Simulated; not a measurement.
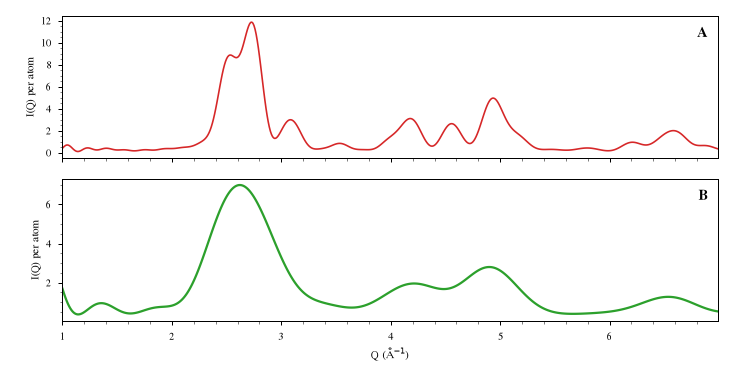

X-ray scattering of spheres cut from the crystal structure of Li (P6_3/mmc, a = 2.997 Å, b = 2.997 Å, c = 9.760 Å, α = 90.00°, β = 90.00°, γ = 120.00°), calculated atom by atom with the Debye equation (B = 0.5 Å², no relaxation of the surface). Structure used: the geometry relaxed with DFT, LDA (PW92), plane waves (420 eV) with PAW, scalar-relativistic; the starting structure was generated, so it need not be a known form of this composition.

### The spheres are 14 and 36 Å across. Which curve is which?

curve A: 36 Å (1261 atoms); curve B: 14 Å (69 atoms). Peak widths go roughly as 2π/D, so the largest sphere has the sharpest peaks.

### Index the main peaks of the largest sphere.

Q ≈ 2.73 Å⁻¹: 102; Q ≈ 3.08 Å⁻¹: 103; Q ≈ 3.53 Å⁻¹: 104; Q ≈ 4.18 Å⁻¹: 110; Q ≈ 4.56 Å⁻¹: 106; Q ≈ 4.94 Å⁻¹: 114 + 202.

Run time: the run behind this (4 atoms in its input) took 2.4 s of wall time on 2 threads of Intel Xeon Platinum 8488C (Sapphire Rapids). The host was shared, so the time is rough. The program was a development build.
